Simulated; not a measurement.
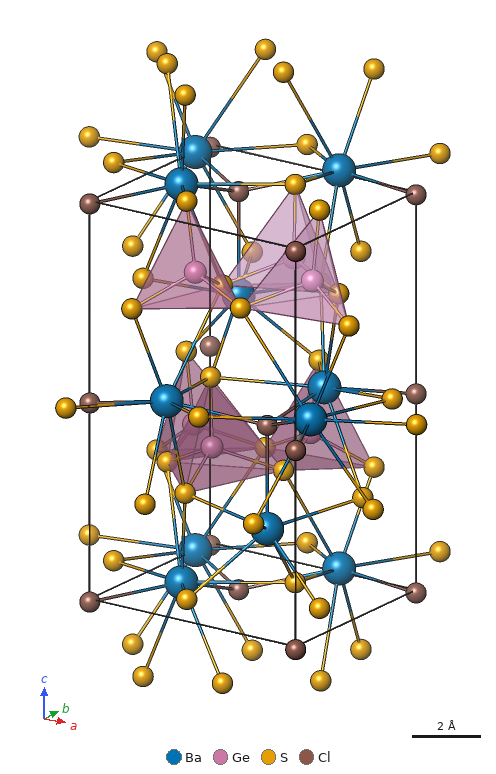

View slightly off an axis, drawn as a polyhedral model. The edges of the conventional unit cell are marked. A few atoms beyond the faces are included.

Lattice: a = 9.82 Å, b = 9.82 Å, c = 12.05 Å, α = 90.00°, β = 90.00°, γ = 120.00°.

The composition is Ba4Ge3S9Cl2.

### Give the coordination environment of Ge.

Four S in a distorted tetrahedral arrangement at about 2.2 to 2.3 Å.

### What extended units do the bonds make?

With all bonds counted the structure is a three-dimensional framework. Leaving out the bonds to Ba, what remains is separate Ge3S9 groups.

### What polyhedra appear, and what do they share?

The polyhedra are GeS4 tetrahedra; they share corners.

The structure comes from a measured structure from the Crystallography Open Database. Earlier steps of the study may have refined or changed the cell and positions. It was set up as input for a calculation with the program.

Timing: the run behind this (36 atoms in its input) lasted 11 s of wall time on 4 threads of Intel Xeon Platinum 8488C (Sapphire Rapids). The host was shared, so the time is rough. The program was a development build.
